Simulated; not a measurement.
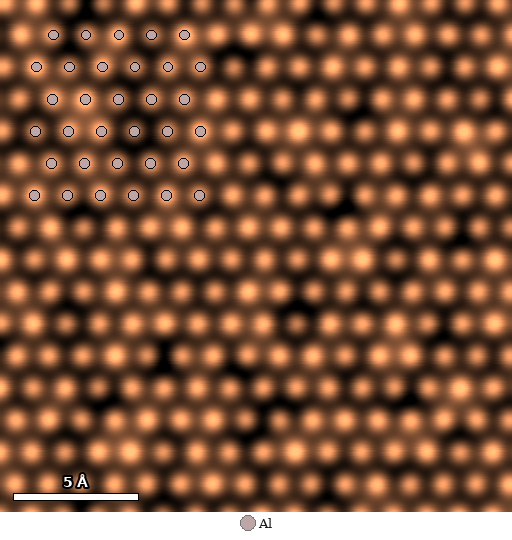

Integrated-DPC-like image of Al (P6/mmm, No. 191) along [201]. Simulated as the projected potential of neutral atoms (B = 0.3 Å²) blurred by a 0.64 Å probe, the thin-sample limit of integrated differential phase contrast. A slight drift and the speckle of an amorphous layer were added. Structure used: coordinates from a relaxation with the program, DFT, r2SCAN, plane waves (500 eV) with PAW, scalar-relativistic; the starting structure was generated, so it need not be a known form of this composition.

Coloured dots in one corner mark the columns of the model.

**Describe what the image shows.**

The columns repeat on a centred rectangular net of 1.34 × 2.61 Å (plane group c2mm). All columns are alike (Al). The shortest distance between visible columns is 1.34 Å in projection. Along the beam the structure repeats every 9.46 Å (by the cell; the image doesn't show it).

Run time: the r2SCAN relaxation behind this (3 atoms in its input) took 21 s of wall time on one thread of Intel Xeon Platinum 8259CL (Skylake/Cascade Lake). The host was shared with other jobs. The program was a development build.
